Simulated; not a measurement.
## Electronic structure of CdHgTe2 in real space

```xyz
4
Lattice="4.6483 0.0000 0.0000 0.0000 4.6483 0.0000 0.0000 0.0000 6.5495" Properties=species:S:1:pos:R:3 pbc="T T T"
Cd    0.0000    0.0000    0.0000
Te    0.0000    2.3242    1.6299
Hg    2.3242    2.3242    3.2747
Te    2.3242    0.0000    4.9196
```

Space group P-4m2; started from the ordered alloy on zincblende lattice prototype, which need not be the ambient phase.

Method: DFT, HSE06, plane waves, PAW.

In a PAW calculation such maps are meaningful between the atoms, not at the nuclei.

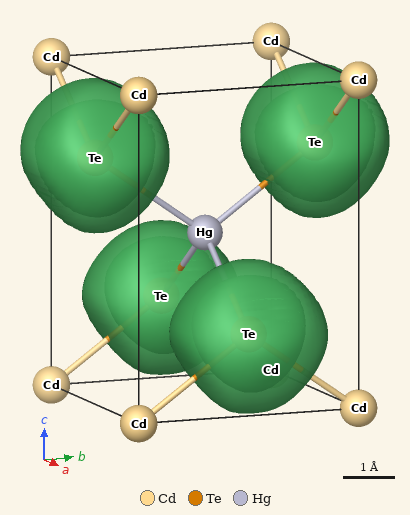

Figure 1. Isosurface of the electron localisation function at 0.6 (green), seen slightly off an axis. Core shells and regions of very low density are left out. Sticks mark near contacts.

Q: Identify the bonds, lone pairs and shells in this picture.

A: The ELF exceeds this value in two regions wrapped around Te (the valence shell of each), counted in one cell of 4 atoms. Any copies at cell faces, edges or corners count once. Along the contacts the grid gives the following. Cd–Te (2.84 Å): the ELF peaks at about 0.70 in the valence shell of Te, 1.2 Å from its nucleus, and is about 0.50 at the midpoint. Hg–Te (2.85 Å): the ELF is about 0.45 at the midpoint and 0.20 at its lowest between the atoms.

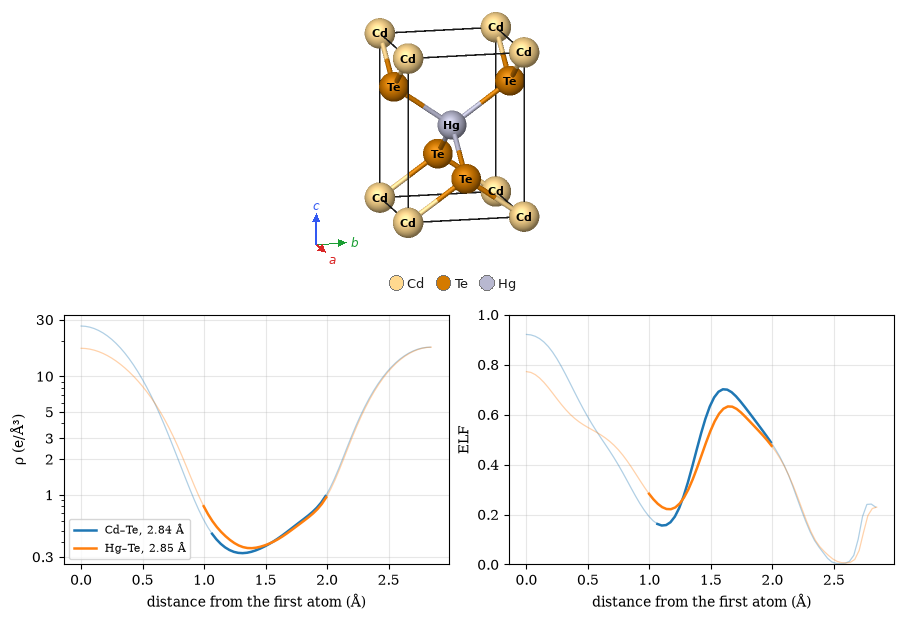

Figure 2. Valence pseudo-density and electron localisation function along straight lines between neighbouring atoms. Thin, pale parts lie inside the atomic spheres. The structure is drawn too.

Q: What can be read from the curves?

A: Cd–Te (2.84 Å): the density is about 0.34 e/Å³ at the midpoint; the ELF peaks at about 0.70 in the valence shell of Te, 1.2 Å from its nucleus, and is about 0.50 at the midpoint.
Hg–Te (2.85 Å): ρ is about 0.36 e/Å³ halfway; the ELF is about 0.45 at the midpoint and 0.20 at its lowest between the atoms.

Q: Does the calculation give a band gap?

A: It is gapped, with a Kohn–Sham gap of 0.67 eV at the computed k-points, an upper bound to the gap of this method.

The HSE06 single point behind this (4 atoms in its input) took 58 s of wall time on 4 threads of Arm Neoverse N1, with a peak memory of 2 GiB. Launch command: `dft run input.yaml --threads 4 --pin off --max-ram 3686MiB --backend cpu --events-out ev --progress --plain --runs-dir out`. The host was shared, and the program was a development build.
